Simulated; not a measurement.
## Mending a single-point calculation on Al

System: Al (P6₃/mmc, 4 atoms in the cell, total charge +10).
Method of the first run: DFT, PBE, plane waves, norm-conserving potentials, no spin polarisation.

Some settings of this run were made unusual or wrong on purpose. Text and figures count atoms from 1; the logs count them from 0 in places.

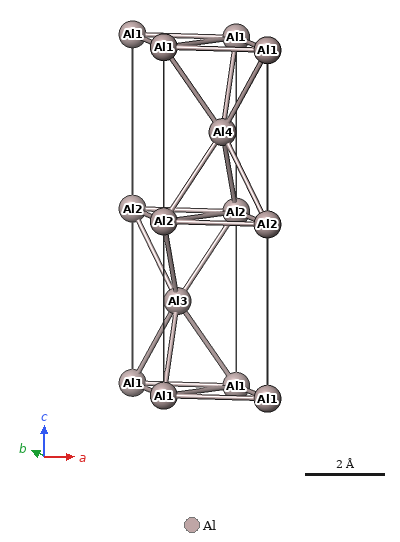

The structure as given in the input (ball-and-stick view of the cell of the calculation, seen slightly off an axis; atoms are numbered from 1 in the order of the input).

**Input file, the first run**
```yaml
crystal:
  lattice:
    - [2.6996866148, 0.0, 0.0]
    - [-1.3498433074, 2.3379971906, 0.0]
    - [0.0, 0.0, 8.9147740104]
  atoms:
    - { symbol: Al, position: [0.0, 0.0, 0.0] }
    - { symbol: Al, position: [0.0, 0.0, 0.5] }
    - { symbol: Al, position: [0.3333333333, 0.6666666667, 0.25] }
    - { symbol: Al, position: [0.6666666667, 0.3333333333, 0.75] }
kpoints:
  mp_grid: { grid: [14, 14, 4] }
scf:
  occupations: { method: fermi_dirac, width: 0.08 }
  max_iter: 80
hamiltonian:
  xc: pbe
  pseudopotentials: { kind: nc }
output:
  forces: true
  stress: true
  eigenvalues: true
total_charge: 10
```

Launched with:
```bash
dft run input.yaml --threads 1 --pin off --max-ram 3072MiB --backend cpu --events-out ev --progress --plain --runs-dir out
```

Hardware: 1 thread of Intel Xeon (Sapphire Rapids), 192 GiB of memory available, shared host.

**Output, shortened to warnings, some set-up lines, iterations and results (the first run)**
```
Basis set: ecut = 544.227725 eV, 1605 PW (Γ), exchange–correlation on 48×48×144 points (8 copies of the dense FFT grid, shifted against one another)
Symmetry: 24 space group operations
k-points: 72 of 784
Initial density: superposition of atomic densities (chi_scale 0.1, normalization cell)
[...]
SCF iter   1: F=—  HF=-742.068400 eV  |F-HF|=—  |Δ(HF+E_count)|=         —  Δρ=2.51e-3  dr2=3.50e-3  ethr=3.10e-3  ⟨swp⟩=5.1  Hψ=3950  notcnv=0
SCF iter   2: F=—  HF=-742.069969 eV  |F-HF|=—  |Δ(HF+E_count)|=   1.57e-3  Δρ=1.54e-3  dr2=1.33e-3  ethr=1.75e-4  ⟨swp⟩=1.0  Hψ=936  notcnv=0
SCF iter   3: F=—  HF=-742.070793 eV  |F-HF|=—  |Δ(HF+E_count)|=   8.24e-4  Δρ=2.60e-5  dr2=7.39e-7  ethr=6.64e-5  ⟨swp⟩=1.5  Hψ=714  notcnv=0
SCF iter   4: F=—  HF=-742.070789 eV  |F-HF|=—  |Δ(HF+E_count)|=   3.81e-6  Δρ=8.15e-6  dr2=2.43e-8  ethr=5.00e-9  ⟨swp⟩=5.1  Hψ=2482  notcnv=0
SCF iter   5: F=-742.070789 eV  HF=-742.070789 eV  |F-HF|=1.10e-8  |Δ(HF+E_count)|=   9.17e-8  Δρ=2.72e-6  dr2=2.57e-9  ethr=1.22e-9  ⟨swp⟩=1.5  Hψ=1330  notcnv=0
SCF 1 converged in 5 iterations: F = -742.070789 eV  dr2 = 2.57e-9
SCF converged after 5 iterations
Free energy (F): -742.070789 eV
Harris-Foulkes:  -742.070789 eV  (|F-HF|=1.10e-8)
Internal energy: -742.051287 eV  (E = F + TS)
E sigma→0 (E₀):  -742.061038 eV
Entropy (-TS):   -0.019502 eV (-4.876 meV/atom)
Fermi energy:    4.924436 eV
--- Per-component energies (eV) ---
  E_band       = 6.833487
  E_kinetic    = 6.338997
  E_local      = 4.375118  (includes V_loc(G=0)·N_el)
  E_nonlocal   = 9.570818
  E_hartree    = 0.011702
  E_xc         = -452.239828
  E_vxc        = -13.474868  (∫ρ·V_xc dr)
  E_ewald      = -310.108094
  E_smearing   = -0.019502  (= −TS)
  E_closure    = 0.000000  (closes the sum)
  E_deformation_potential = 177.232348  (in the stress; not in F)
  Σ components = -742.070789   (vs F -742.070789, Δ=0.00e0)
--- Forces (eV/Å), atoms counted from 1 ---
  atom   1  Al     0.00000000     0.00000000     0.00000000
  atom   2  Al     0.00000000     0.00000000    -0.00000000
  atom   3  Al     0.00000000    -0.00000000     0.00000000
  atom   4  Al     0.00000000     0.00000000     0.00000000
  max |Σ_I F_I| component: 1.73e-18 eV/Å
--- Stress (GPa, compression-positive) ---
      250.861260       0.000000       0.000000
        0.000000     250.861260       0.000000
        0.000000       0.000000     247.346659
  P = ⅓ Tr σ = 249.6897 GPa (2496.897 kbar)
```

Question: What went wrong, and how is the input to be mended?

Answer: The input was spoiled on purpose: a charge that the system can't hold (`total_charge`). So large a charge makes the cell unphysical, and its energy depends on the uniform background. The program still converged; that alone doesn't make its numbers results for the intended system.

A run of the same system that converges differs from this input as follows (lines with − go, lines with + come):
```diff
-  max_iter: 80
-total_charge: 10
```

**Output, shortened to warnings, some set-up lines, iterations and results (the second run)**
```
Basis set: ecut = 544.227725 eV, 1605 PW (Γ), exchange–correlation on 48×48×144 points (8 copies of the dense FFT grid, shifted against one another)
Symmetry: 24 space group operations
k-points: 72 of 784
Initial density: superposition of atomic densities (chi_scale 0.1, normalization cell)
[...]
SCF iter   1: F=—  HF=-668.740882 eV  |F-HF|=—  |Δ(HF+E_count)|=         —  Δρ=2.44e-2  dr2=3.05e-1  ethr=3.10e-3  ⟨swp⟩=6.6  Hψ=12672  notcnv=0  defer=11
SCF iter   2: F=—  HF=-668.678221 eV  |F-HF|=—  |Δ(HF+E_count)|=   6.27e-2  Δρ=1.55e-2  dr2=1.25e-1  ethr=2.54e-3  ⟨swp⟩=1.0  Hψ=1586  notcnv=0  defer=16
SCF iter   3: F=—  HF=-668.625694 eV  |F-HF|=—  |Δ(HF+E_count)|=   5.25e-2  Δρ=5.38e-4  dr2=6.29e-5  ethr=1.04e-3  ⟨swp⟩=2.0  Hψ=1299  notcnv=0  defer=37
SCF iter   4: F=—  HF=-668.625608 eV  |F-HF|=—  |Δ(HF+E_count)|=   8.55e-5  Δρ=6.79e-5  dr2=3.48e-6  ethr=5.24e-7  ⟨swp⟩=2.0  Hψ=1326  notcnv=0  defer=81
SCF iter   5: F=—  HF=-668.625610 eV  |F-HF|=—  |Δ(HF+E_count)|=   1.51e-6  Δρ=5.83e-5  dr2=8.31e-6  ethr=2.90e-8  ⟨swp⟩=2.1  Hψ=1228  notcnv=0  defer=81
SCF iter   6: F=-668.625607 eV  HF=-668.625607 eV  |F-HF|=4.72e-9  |Δ(HF+E_count)|=   2.41e-6  Δρ=3.64e-6  dr2=8.76e-9  ethr=8.33e-10  ⟨swp⟩=6.8  Hψ=4981  notcnv=0
SCF 1 converged in 6 iterations: F = -668.625607 eV  dr2 = 8.76e-9
SCF converged after 6 iterations
Free energy (F): -668.625607 eV
Harris-Foulkes:  -668.625607 eV  (|F-HF|=4.72e-9)
Internal energy: -668.597030 eV  (E = F + TS)
E sigma→0 (E₀):  -668.611319 eV
Entropy (-TS):   -0.028577 eV (-7.144 meV/atom)
Fermi energy:    9.682296 eV
--- Per-component energies (eV) ---
  E_band       = 57.510982
  E_kinetic    = 103.793672
  E_local      = 29.533921  (includes V_loc(G=0)·N_el)
  E_nonlocal   = 48.939605
  E_hartree    = 0.551960
  E_xc         = -541.308096
  E_vxc        = -125.860084  (∫ρ·V_xc dr)
  E_ewald      = -310.108094
  E_smearing   = -0.028577  (= −TS)
  E_closure    = -0.000000  (closes the sum)
  Σ components = -668.625607   (vs F -668.625607, Δ=0.00e0)
--- Forces (eV/Å), atoms counted from 1 ---
  atom   1  Al    -0.00000000     0.00000000     0.00000000
  atom   2  Al     0.00000000     0.00000000     0.00000000
  atom   3  Al     0.00000000     0.00000000     0.00000000
  atom   4  Al     0.00000000    -0.00000000     0.00000000
  max |Σ_I F_I| component: 4.63e-18 eV/Å
--- Stress (GPa, compression-positive) ---
       17.948680       0.000000       0.000000
       -0.000000      17.948680       0.000000
        0.000000       0.000000      17.912723
  P = ⅓ Tr σ = 17.9367 GPa (179.367 kbar)
```

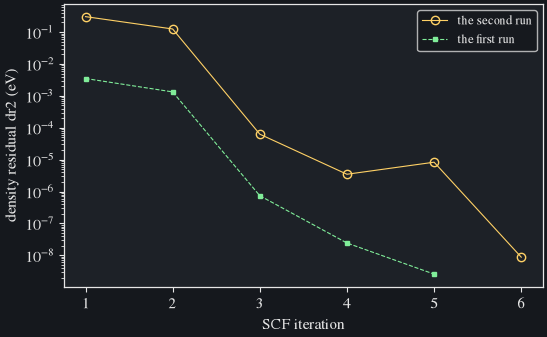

Convergence of the two runs: density residual dr2 against the SCF iteration. The second run takes 6 iterations in all, and the first run takes 5.

**The two runs side by side**

| quantity | the first run | the second run |
| --- | --- | --- |
| outcome | converged | converged |
| free energy per atom (eV) | −185.5177 | −167.1564 |
| energy per atom, smearing taken to zero (eV) | −185.5153 | −167.1528 |
| pressure (GPa) | 249.69 | 17.94 |
| largest force (eV/Å) | 0.000 | 0.000 |
| SCF iterations | 5 | 6 |
| irreducible k-points | 72 | 72 |
| plane waves at Γ | 1605 | 1605 |
| wall time (shared host) | 2.9 s | 4.5 s |

The total energies belong to different systems, so their difference says nothing on which is more stable or more accurate. The pressure goes from 249.69 to 17.94 GPa. A charged cell is computed with a uniform neutralising background, so its energy and pressure depend on the cell and aren't those of a real crystal. The SCF takes 6 iterations against 5. On the same kind of shared host the second run took about 1.5 times as long.

Notes on the second run: The cell is under a pressure of 17.9 GPa at this level, so it is not at its volume of zero pressure.
